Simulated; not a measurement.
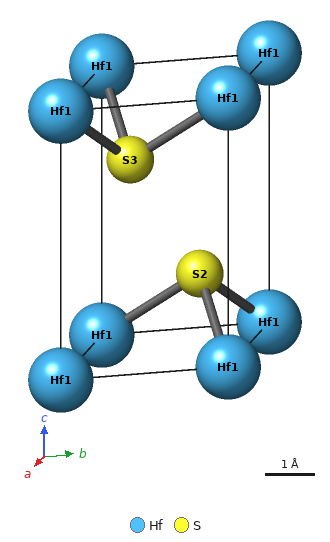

The structure as given in the input (ball-and-stick view of the cell of the calculation, seen slightly off an axis; atoms are numbered from 1 in the order of the input).

**What a change does: geometry relaxation on HfS$_{2}$**

System: HfS$_{2}$ (P-3m1, 3 atoms in the cell).
Method of the first run: DFT, r2SCAN+rVV10, plane waves, PAW, no spin polarisation.

The structure was built on a prototype by a generator. The geometry comes from this level: pbe-d3bj. Text and figures count atoms from 1; the logs count them from 0 in places.

### Input, the first run
```yaml
crystal:
  lattice:
    - [3.6103985487, 0.0, 0.0]
    - [-1.8051992744, 3.126696861, 0.0]
    - [0.0, 0.0, 5.7665980553]
  atoms:
    - { symbol: Hf, position: [0.0, 0.0, 0.0] }
    - { symbol: S, position: [0.3333333333, 0.6666666667, 0.2520411725] }
    - { symbol: S, position: [0.6666666667, 0.3333333333, 0.7479588275] }
kpoints:
  mp_grid: { grid: [12, 12, 4] }
hamiltonian:
  xc: r2scan
  dispersion: rvv10
scf:
  occupations: { method: fermi_dirac, width: 0.02 }
relax:
  f_tol: 0.005
  cell: {}
output:
  write_density: true
  write_potential: true
  elf: true
  volumetric_format: npy
```

Command:
```bash
dft run input.yaml --threads 4 --pin off --max-ram 7372MiB --backend cpu --events-out ev --progress --plain --runs-dir out
```

Hardware: 4 threads of Intel Xeon (Sapphire Rapids), 16 GiB of memory available, shared host.

### Output, shortened to warnings, some set-up lines, iterations and results (the first run)
```
Basis set: ecut = 500 eV, 1689 PW (Γ), exchange–correlation on 120×120×192 points (64 copies of the dense FFT grid, shifted against one another)
Symmetry: 12 space group operations
k-points: 69 of 576
Initial density: superposition of atomic densities (neutral atoms: chi_scale 0, normalization atom), corrected by the library's trained network
[...]
SCF iter   1: F=—  HF=-17546.137934 eV  |F-HF|=—  |Δ(HF+E_count)|=         —  Δρ=6.42e-3  dr2=2.19e-2  dr2_τ=6.09e-2  ethr=1.77e-3  ⟨swp⟩=6.0  Hψ=6956  notcnv=0
SCF iter   2: F=—  HF=-17546.155184 eV  |F-HF|=—  |Δ(HF+E_count)|=   1.72e-2  Δρ=3.58e-3  dr2=1.25e-2  dr2_τ=7.79e-4  ethr=5.76e-5  ⟨swp⟩=2.0  Hψ=3728  notcnv=0
SCF iter   3: F=—  HF=-17546.153467 eV  |F-HF|=—  |Δ(HF+E_count)|=   1.72e-3  Δρ=2.33e-3  dr2=3.62e-3  dr2_τ=2.07e-4  ethr=3.28e-5  ⟨swp⟩=2.0  Hψ=2760  notcnv=0
SCF iter   4: F=—  HF=-17546.153591 eV  |F-HF|=—  |Δ(HF+E_count)|=   1.24e-4  Δρ=9.58e-4  dr2=8.88e-4  dr2_τ=1.87e-5  ethr=9.52e-6  ⟨swp⟩=1.2  Hψ=1605  notcnv=0
SCF iter   5: F=—  HF=-17546.153524 eV  |F-HF|=—  |Δ(HF+E_count)|=   6.76e-5  Δρ=1.82e-4  dr2=3.10e-5  dr2_τ=1.53e-6  ethr=2.34e-6  ⟨swp⟩=2.0  Hψ=1977  notcnv=0
[... 44 lines ...]
SCF iter   3: F=—  HF=-17546.161457 eV  |F-HF|=—  |Δ(HF+E_count)|=   4.03e-8  Δρ=5.47e-6  dr2=2.18e-9  dr2_τ=4.21e-9  ethr=3.32e-11  ⟨swp⟩=2.0  Hψ=2594  notcnv=0
SCF iter   4: F=—  HF=-17546.161457 eV  |F-HF|=—  |Δ(HF+E_count)|=   1.68e-8  Δρ=4.09e-7  dr2=2.25e-10  dr2_τ=1.21e-11  ethr=5.74e-12  ⟨swp⟩=2.0  Hψ=2898  notcnv=0
SCF iter   5: F=-17546.161457 eV  HF=-17546.161457 eV  |F-HF|=1.46e-11  |Δ(HF+E_count)|=  2.91e-11  Δρ=1.71e-7  dr2=2.28e-11  dr2_τ=3.05e-12  ethr=1.00e-12  ⟨swp⟩=4.3  …
SCF 6 converged in 5 iterations: F = -17546.161457 eV  dr2 = 2.28e-11
relax step   6: F+E_penalty+E_count = -17546.16145682 eV  Δ(F+E_penalty+E_count) = -2.082e-4 eV  max|allowed force component| = 1.221e-4 eV/Å  Δτ_max = 0.0000 Å  P = +0.001 …
basis re-selected at this cell: Δ(F+E_penalty+E_count) = -2.082e-4 eV, ΔP = +0.000 GPa vs the last step (what re-selecting the basis moved, of the pressure what is left beyond the Pulay correction that the steps carried, after the strain that the cell walked since its last selection, with what the …
SCF converged after 5 iterations
Free energy (F): -17546.161457 eV
Harris-Foulkes:  -17546.161457 eV  (|F-HF|=1.46e-11)
Internal energy: -17546.161457 eV  (E = F + TS)
E sigma→0 (E₀):  -17546.161457 eV
Fermi energy:    9.494718 eV
--- Per-component energies (eV) ---
  E_band       = -234.938535
  E_kinetic    = 633.962538
  E_local      = -8200.923150  (includes V_loc(G=0)·N_el)
  E_nonlocal   = -1191.653735
  E_hartree    = 3784.059867
  E_xc         = -462.974074
  E_vxc        = -481.149091  (∫ρ·V_xc dr)
  E_paw        = -8170.059406  (= ΣΔE_a)
  E_vpaw       = 1413.647370  (= ΣTr[D̂ρ^β])
  E_aug_tail   = 0.000001  (compensation charges beyond the density's cutoff)
  E_vtau       = 23.057628  (kinetic-family band-sum trace: ∫τ·v_τ [+ j·A + Jᵃ·Aᵃ] dr)
  E_ewald      = -3938.675487
  E_core_change = 0.101988  (= ΣΔE_core)
  E_smearing   = -0.000000  (= −TS)
  E_closure    = -0.000000  (closes the sum)
  Σ components = -17546.161457   (vs F -17546.161457, Δ=0.00e0)
--- Forces (eV/Å), atoms counted from 1 ---
  atom   1  Hf     0.00000000     0.00000000     0.00000000
  atom   2  S      0.00000000    -0.00000000    -0.00012210
  atom   3  S     -0.00000000     0.00000000     0.00012210
  max |Σ_I F_I| component: 0.00e0 eV/Å
--- Stress (GPa, compression-positive) ---
       -0.001374      -0.000000       0.000000
       -0.000000      -0.001374      -0.000000
        0.000000      -0.000000       0.004996
  P = ⅓ Tr σ = 0.0007 GPa (0.007 kbar)
--- Relaxed structure (5 steps of the walk, 4 accepted, 1 SCFs on fresh bases) ---
  F+E_penalty+E_count = -17546.16145682 eV   max|allowed force component| = 1.221e-4 eV/Å   (the final SCF, on the basis selected at the relaxed cell)
  cell:  # Å, volume = 67.0919 Å³
    - [3.63029346118019, 2.902667694903483e-11, -4.955102316219907e-33]
    - [-1.8151467306152327, 3.143926360560068, 3.675107758388115e-33]
    - [-7.914384795744775e-33, 2.2086655243938907e-33, 5.878353616248429]
  atoms:
    - { symbol: Hf, position: [3.11806482519422e-36, -5.988530304172347e-36, 0.0] }
[...]
```

For the second run the input was changed thus:
```diff
-  xc: r2scan
-  dispersion: rvv10
+  xc: pbe
+  dispersion: d4
-output:
-  write_density: true
-  write_potential: true
-  elf: true
-  volumetric_format: npy
```

How does the second run compare with the first run?

The total energies belong to different models, so their difference says nothing on which is more stable or more accurate. The volume per atom goes from 22.36 to 22.12 Å³. The functional changes from r2SCAN to PBE. The SCF takes 31 iterations over all geometry steps against 42. The default cutoff goes from 500 to 420 eV with the change. On the same kind of shared host the second run took about 0.23 times as long.

### Output, shortened to warnings, some set-up lines, iterations and results (the second run)
```
Basis set: ecut = 420 eV, 1255 PW (Γ), exchange–correlation on 50×50×80 points (8 copies of the dense FFT grid, shifted against one another)
Symmetry: 12 space group operations
k-points: 69 of 576
Initial density: superposition of atomic densities (neutral atoms: chi_scale 0, normalization atom), corrected by the library's trained network
[...]
SCF iter   1: F=—  HF=-17530.982056 eV  |F-HF|=—  |Δ(HF+E_count)|=         —  Δρ=1.41e-3  dr2=5.53e-4  ethr=1.77e-3  ⟨swp⟩=6.0  Hψ=6761  notcnv=0
SCF iter   2: F=—  HF=-17530.981757 eV  |F-HF|=—  |Δ(HF+E_count)|=   3.00e-4  Δρ=8.50e-4  dr2=2.36e-4  ethr=1.46e-6  ⟨swp⟩=2.8  Hψ=3652  notcnv=0
SCF iter   3: F=—  HF=-17530.982086 eV  |F-HF|=—  |Δ(HF+E_count)|=   3.30e-4  Δρ=2.01e-4  dr2=8.22e-5  ethr=6.20e-7  ⟨swp⟩=2.0  Hψ=2513  notcnv=0
SCF iter   4: F=—  HF=-17530.982172 eV  |F-HF|=—  |Δ(HF+E_count)|=   8.60e-5  Δρ=9.46e-5  dr2=1.79e-5  ethr=2.16e-7  ⟨swp⟩=2.6  Hψ=2493  notcnv=0
SCF iter   5: F=—  HF=-17530.982175 eV  |F-HF|=—  |Δ(HF+E_count)|=   3.21e-6  Δρ=4.59e-5  dr2=2.11e-6  ethr=4.71e-8  ⟨swp⟩=2.9  Hψ=2644  notcnv=0
[... 31 lines ...]
SCF iter   4: F=—  HF=-17530.984573 eV  |F-HF|=—  |Δ(HF+E_count)|=   2.62e-8  Δρ=1.36e-6  dr2=1.01e-9  ethr=3.03e-11  ⟨swp⟩=2.6  Hψ=2742  notcnv=0
SCF iter   5: F=—  HF=-17530.984573 eV  |F-HF|=—  |Δ(HF+E_count)|=   1.57e-9  Δρ=3.56e-7  dr2=1.36e-10  ethr=2.67e-12  ⟨swp⟩=2.5  Hψ=2828  notcnv=0
SCF iter   6: F=-17530.984573 eV  HF=-17530.984573 eV  |F-HF|=3.64e-12  |Δ(HF+E_count)|=  2.58e-10  Δρ=7.46e-8  dr2=9.65e-12  ethr=1.00e-12  ⟨swp⟩=4.1  Hψ=8395  notcnv=0
SCF 5 converged in 6 iterations: F = -17530.984573 eV  dr2 = 9.65e-12
relax step   5: F+E_penalty+E_count = -17530.98457326 eV  Δ(F+E_penalty+E_count) = -1.910e-4 eV  max|allowed force component| = 1.024e-5 eV/Å  Δτ_max = 0.0000 Å  P = +0.004 …
basis re-selected at this cell: Δ(F+E_penalty+E_count) = -1.910e-4 eV, ΔP = +0.001 GPa vs the last step (what re-selecting the basis moved, of the pressure what is left beyond the Pulay correction that the steps carried, after the strain that the cell walked since its last selection, with what the …
SCF converged after 6 iterations
Free energy (F): -17530.984573 eV
Harris-Foulkes:  -17530.984573 eV  (|F-HF|=3.64e-12)
Internal energy: -17530.984573 eV  (E = F + TS)
E sigma→0 (E₀):  -17530.984573 eV
Fermi energy:    9.731072 eV
--- Per-component energies (eV) ---
  E_band       = -203.395073
  E_kinetic    = 634.673210
  E_local      = -8146.550419  (includes V_loc(G=0)·N_el)
  E_nonlocal   = -1186.818564
  E_hartree    = 3760.602298
  E_xc         = -494.239312
  E_vxc        = -440.986735  (∫ρ·V_xc dr)
  E_paw        = -8127.449951  (= ΣΔE_a)
  E_vpaw       = 1415.083068  (= ΣTr[D̂ρ^β])
  E_aug_tail   = 0.000002  (compensation charges beyond the density's cutoff)
  E_ewald      = -3970.380694
  E_disp       = -0.821142  (pairwise vdW)
  E_smearing   = -0.000000  (= −TS)
  E_closure    = 0.000000  (closes the sum)
  Σ components = -17530.984573   (vs F -17530.984573, Δ=0.00e0)
--- Forces (eV/Å), atoms counted from 1 ---
  atom   1  Hf    -0.00000000    -0.00000000     0.00000000
  atom   2  S     -0.00000000     0.00000000    -0.00001024
  atom   3  S     -0.00000000    -0.00000000     0.00001024
  max |Σ_I F_I| component: 1.85e-17 eV/Å
--- Stress (GPa, compression-positive) ---
        0.001405      -0.000000       0.000000
       -0.000000       0.001405      -0.000000
        0.000000      -0.000000       0.008874
  P = ⅓ Tr σ = 0.0039 GPa (0.039 kbar)
--- Relaxed structure (4 steps of the walk, 4 accepted, 1 SCFs on fresh bases) ---
  F+E_penalty+E_count = -17530.98457326 eV   max|allowed force component| = 1.024e-5 eV/Å   (the final SCF, on the basis selected at the relaxed cell)
  cell:  # Å, volume = 66.3672 Å³
    - [3.616219780077504, 2.8914147831848363e-11, -3.2841957211777e-33]
    - [-1.808109890063792, 3.131738195200437, 6.532120644940642e-33]
    - [-5.245580620435489e-33, 9.018717557941719e-33, 5.860208395086778]
  atoms:
    - { symbol: Hf, position: [2.898851098972855e-34, 1.1078781062397917e-34, -4.010969053946683e-19] }
[...]
```

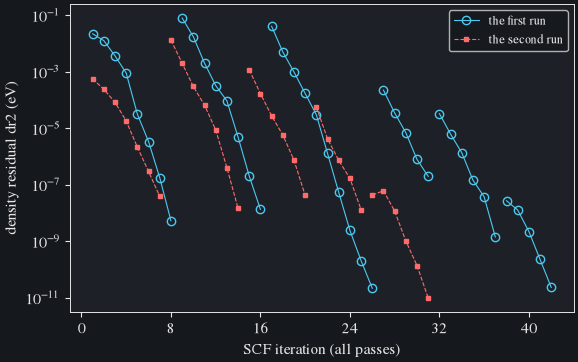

Convergence of the two runs: density residual dr2 against the SCF iteration. A break in a curve parts two SCF passes. The first run takes 42 iterations in all, and the second run takes 31.

### The two runs side by side

| quantity | the first run | the second run |
| --- | --- | --- |
| outcome | converged | converged |
| free energy per atom (eV) | −5848.7205 | −5843.6615 |
| gap on the mesh (eV) | 1.33 | – |
| pressure (GPa) | 0.00 | 0.00 |
| volume per atom (Å³) | 22.36 | 22.12 |
| largest force (eV/Å) | 0.000 | 0.000 |
| SCF iterations | 42 | 31 |
| irreducible k-points | 69 | 69 |
| wall time (shared host) | 20 s | 4.5 s |

For both runs: Spin–orbit coupling is left out, which matters for Hf.
